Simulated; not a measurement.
**GW calculation of CsH**

- system: CsH (F-43m, 2 atoms in the cell)
- method: DFT, LDA, plane waves, PAW, no spin polarisation

The structure was built on a prototype by a generator. The geometry comes from this level: r2SCAN. It belongs to a series of runs on one base structure; here: G0W0 settings. Figures and captions count atoms from 1; the log counts them from 0 in places.

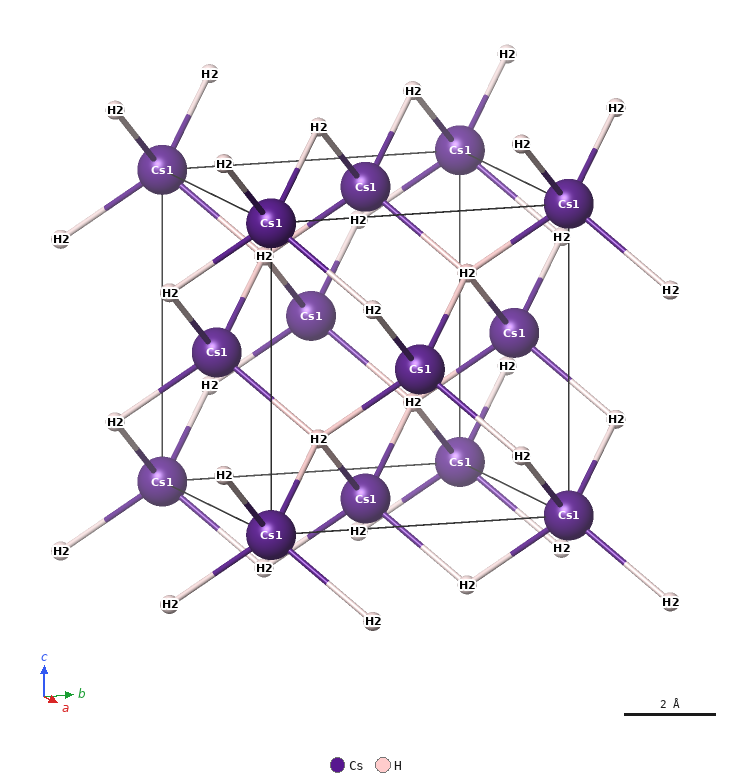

The input geometry (ball-and-stick view of the cell 4 times as large as that of the calculation, set on its symmetry axes, seen slightly off an axis; neighbours outside the cell are drawn fainter; atoms are numbered from 1 in the order of the input).

### Input file
```yaml
crystal:
  lattice:
    - [0.0, 3.4951746506, 3.4951746506]
    - [3.4951746506, 0.0, 3.4951746506]
    - [3.4951746506, 3.4951746506, 0.0]
  atoms:
    - { symbol: Cs, position: [0.0, 0.0, 0.0] }
    - { symbol: H, position: [0.25, 0.25, 0.25] }
kpoints:
  mp_grid: { grid: [2, 2, 2] }
hamiltonian:
  xc: lda
scf:
  occupations: { method: fixed }
gw:
  n_empty_bands: 120
  ecut_chi: 150
  qp_bands: [v1, c1]
  qp_kpoints: band_edges
  screening: { model: contour_deformation }
```

Run on 4 threads of an Arm (aarch64) CPU, shared host.

Command:
```bash
dft run input.yaml --threads 4 --pin off --max-ram 3686MiB --backend cpu --events-out ev --progress --plain --runs-dir out
```

### Output
```
Engine: dft, aarch64-unknown-linux-gnu
Pseudopotentials: kind: paw
Pseudopotential: Cs, paw, valence charge 9, recommended cutoff 420 eV (normal), Cs.paw
Pseudopotential: H, paw, valence charge 1, recommended cutoff 420 eV (normal), H.paw
Functional definition: SPW92
  exchange = slater_x
  correlation = pw_c
Crystal: 2 atoms, lattice volume = 85.396 Å³
Basis set: ecut = 420 eV, 1687 PW (Γ)
Bands: 9, of which v1, the nominal top of the filled ones, is band 5 counted from 1 (4 counted from 0)
Symmetry: 24 space group operations
Space group: F-43m (ITA 216), of the structure as read, at distance tolerance 4.4e-5 Å
k-points: 3 of 8
Non-local potential: Cs, projectors of the file, l = 0: 3, l = 1: 2, l = 2: 2, l = 3: 2
Non-local potential: H, projectors of the file, l = 0: 2, l = 1: 1
PAW form: soft (Blöchl's): semilocal exchange-correlation on the pseudo side does not see the compensation charge
PAW frozen core: Cs, regenerated for the run's functional, and the local potential with it (the file was generated under x = pbe(κ = 0.804, μ = 0.2195149727645171), c = pbe(β = 0.06672455060314922))
PAW one-centre angular grid: Cs, 194 points (default); XC on 64 Gauss nodes
PAW one-centre angular grid: H, 110 points (default); XC on 64 Gauss nodes
Initial density: superposition of atomic densities (neutral atoms: chi_scale 0, normalization atom), corrected by the library's trained network
Initial wavefunctions: pseudopotential atomic-orbital guess
Functional: x = slater, c = lda
SCF iter   1: F=—  HF=-5520.789978 eV  |F-HF|=—  |Δ(HF+E_count)|=         —  Δρ=6.96e-3  dr2=5.15e-2  ethr=1.77e-3  ⟨swp⟩=4.7  Hψ=179  notcnv=0  defer=3
preconditioner: auto → none  [insulator: Δε(μ)=2.407 eV  Ē_g=10.998 eV  n_scr=14 (ndim 8)  ℏωp=11.4 eV  f_vac=0.161  ε∞_Penn≈2.1]
SCF iter   2: F=—  HF=-5520.771810 eV  |F-HF|=—  |Δ(HF+E_count)|=   1.82e-2  Δρ=1.16e-3  dr2=9.04e-4  ethr=5.15e-4  ⟨swp⟩=1.7  Hψ=58  notcnv=0  defer=3
SCF iter   3: F=—  HF=-5520.772056 eV  |F-HF|=—  |Δ(HF+E_count)|=   2.46e-4  Δρ=4.44e-4  dr2=1.33e-4  ethr=9.04e-6  ⟨swp⟩=2.0  Hψ=36  notcnv=0  defer=4
SCF iter   4: F=—  HF=-5520.772130 eV  |F-HF|=—  |Δ(HF+E_count)|=   7.43e-5  Δρ=5.88e-5  dr2=2.58e-6  ethr=1.33e-6  ⟨swp⟩=2.0  Hψ=43  notcnv=0  defer=3
iter 5 did not close the SCF: its close was put off for the readings that it lacked (scf_convergence_deferred on its scf_iter line)
SCF iter   5: F=-5520.772130 eV  HF=-5520.772130 eV  |F-HF|=1.91e-8  |Δ(HF+E_count)|=   5.08e-9  Δρ=8.55e-6  dr2=2.29e-8  ethr=2.58e-8  ⟨swp⟩=2.0  Hψ=34  notcnv=0  defer=1
SCF iter   6: F=-5520.772130 eV  HF=-5520.772130 eV  |F-HF|=4.36e-10  |Δ(HF+E_count)|=   2.25e-8  Δρ=7.54e-7  dr2=6.73e-10  ethr=2.29e-10  ⟨swp⟩=2.7  Hψ=141  notcnv=0
SCF 1 converged in 6 iterations: F = -5520.772130 eV  dr2 = 6.73e-10
  greatest PAW one-centre occupation: 0.930 electrons in one spin orbital (limit 2), on the Cs atom at site 0 (counted from 0), in its partial waves of l = 0
NSCF: frozen V_eff on 3 k-points
G₀W₀ screening: q 1/3
G₀W₀ screening: q 2/3
G₀W₀ screening: q 3/3
G₀W₀ self-energy: k 1/3
G₀W₀ self-energy: k 2/3
G₀W₀ self-energy: k 3/3
NSCF: frozen V_eff on 1 k-points
NSCF: frozen V_eff on 1 k-points
SCF converged after 6 iterations
Free energy (F): -5520.772130 eV
Harris-Foulkes:  -5520.772130 eV  (|F-HF|=4.36e-10)
Internal energy: -5520.772130 eV  (E = F + TS)
E sigma→0 (E₀):  -5520.772130 eV
Fermi energy:    1.115477 eV
--- Per-component energies (eV) ---
  E_band       = -78.966697
  E_kinetic    = 154.049865
  E_local      = -339.348605  (includes V_loc(G=0)·N_el)
  E_nonlocal   = 33.787235
  E_hartree    = 116.641891
  E_xc         = -180.807425
  E_vxc        = -137.074135  (∫ρ·V_xc dr)
  E_paw        = -4903.272538  (= ΣΔE_a)
  E_vpaw       = -23.664232  (= ΣTr[D̂ρ^β])
  E_aug_tail   = -0.001004  (compensation charges beyond the density's cutoff)
  E_ewald      = -402.092106
  E_core_change = 0.270556  (= ΣΔE_core)
  E_smearing   = -0.000000  (= −TS)
  E_closure    = 0.000000  (closes the sum)
  Σ components = -5520.772130   (vs F -5520.772130, Δ=0.00e0)
--- Band table (eV) ---
  k-point 0: bands = ["-20.0167", "-6.6051", "-6.6051", "-6.6051", "-0.0193", "5.1066", "6.0929", "6.0929", "6.0929"]
  k-point 1: bands = ["-19.9907", "-7.0198", "-6.6548", "-6.6548", "0.8319", "4.5020", "6.0172", "6.0172", "7.1863"]
  k-point 2: bands = ["-19.9821", "-7.0077", "-6.7399", "-6.7399", "1.1155", "3.7799", "5.2144", "8.4336", "8.4336"]
--- G₀W₀: contour deformation, 6 samples at zero and on the imaginary axis and 1 off it, 8 q-points, 120 empty bands' worth ---
  eigenvalues of the whole cell's RPA ε∞ on this k-mesh (on a slab, of 1 + 4πα/V) = 2.2065, 2.2065, 2.2065; static W/v taken at q = 0 is 0.453211
  bands read: the sum over 125 bands ends inside a degenerate multiplet in 3 slots, whose members it reads at an even weight; the widest, k=0: bands 124 to 126 (counted from 1) at 2/3 each
  gw.qp_kpoints: band_edges: 3 of 3 stored k-points solved, in 1 pass; an edge of the gap read off the rows below is read off those points alone
  `?` marks the rows in doubt; gw_qp.tsv's column doubts and the gw_qp event give each row's grounds
    ik  band        ε_KS         Σx   Σc(E_QP)       V_xc       Z   E_QP_lin       E_QP  E_QP is
     0     5     -0.0193   -11.8454     2.1295    -8.5271  0.7006    -1.3114    -1.2081  root ?
     0     6      5.1066    -3.8477    -2.7091    -7.2641  0.7747     5.8312     5.8138  root
     1     5      0.8319   -13.0571     2.1425    -9.6394  0.7111    -0.5327    -0.4432  root
     1     6      4.5020    -3.3791    -2.8231    -7.0812  0.8017     5.4081     5.3811  root
     2     5      1.1155   -13.5542     2.1657   -10.0896  0.7126    -0.2705    -0.1835  root
     2     6      3.7799    -2.4332    -2.8984    -6.2551  0.8085     4.7325     4.7034  root
```

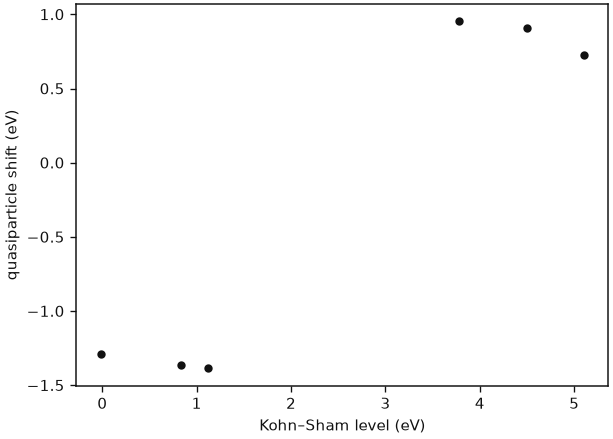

Quasiparticle corrections (linearised) against the Kohn–Sham levels, for the bands and k-points computed. On this mesh the gap goes from 2.66 to 4.89 eV.

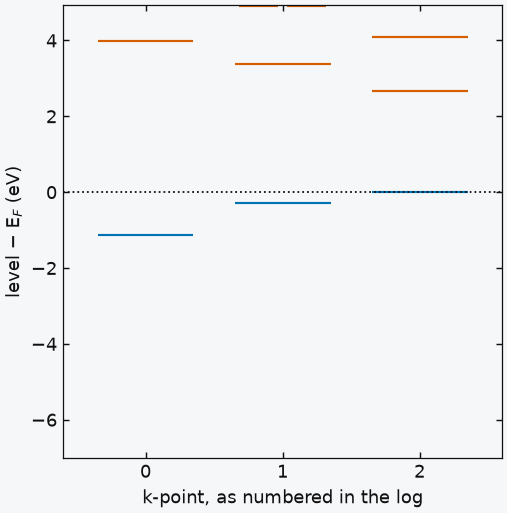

Kohn–Sham levels near the Fermi level (dotted) at the few k-points that the log prints; levels within 0.02 eV of each other stand side by side. Among these points the highest filled and lowest empty levels are 2.66 eV apart, which is the gap on the mesh.

### Summary

| quantity | value |
| --- | --- |
| outcome | converged |
| space group (tolerance 0.01 Å) | F-43m (216) |
| electrons treated | 10 |
| free energy | −5520.7721 eV |
| Fermi energy | 1.115 eV |
| gap on the k-point mesh | 2.66 eV |
| quasiparticle gap on the mesh | 4.89 eV |
| wall time | 1.8 s (CPU time 5.2 s) |
| peak memory | 0.36 GiB |

Settings noted for this run: G0W0 settings. The GW levels are not extrapolated in basis or mesh. The k-point mesh may be coarse for a cell of this size, so the results may not be converged.
